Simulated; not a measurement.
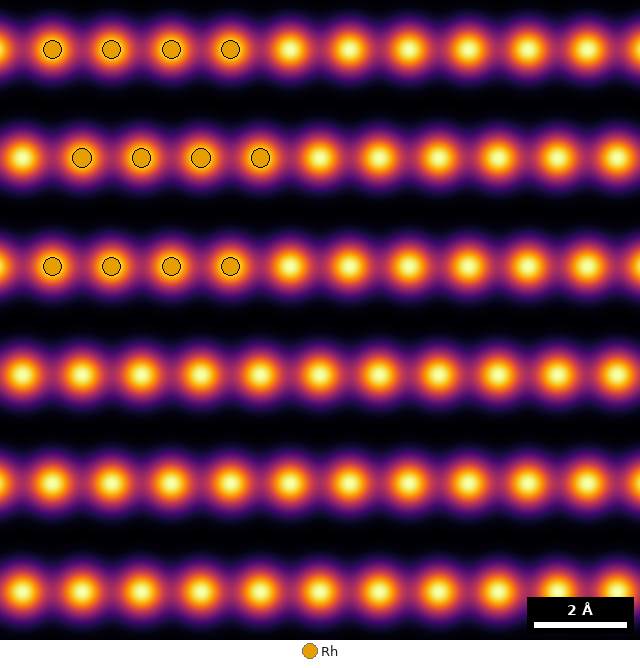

HAADF-like image of Rh (I4_1/amd, No. 141) along [201]. Simulated incoherent Z contrast: every atom adds Z^1.7 spread by a probe of 0.89 Å full width; channelling and multiple scattering are left out. The probe carries 15 % of its weight in a tail 2.5 times as wide. Atomic positions: the geometry relaxed with DFT r2SCAN, scalar-relativistic, plane waves, PAW; the starting structure was generated, so it need not be a known form of this composition.

Coloured dots in one corner mark the columns of the model.

Describe what the image shows.

The columns repeat on a centred rectangular net of 1.30 × 4.74 Å (plane group c2mm). All columns are alike (Rh). The shortest distance between visible columns is 1.30 Å in projection. Along the beam the structure repeats every 9.87 Å (by the cell; the image doesn't show it).

Cost: the r2SCAN cell relaxation behind this (2 atoms in its input) took 5.5 min on one thread (processor not recorded). The program was a development build.
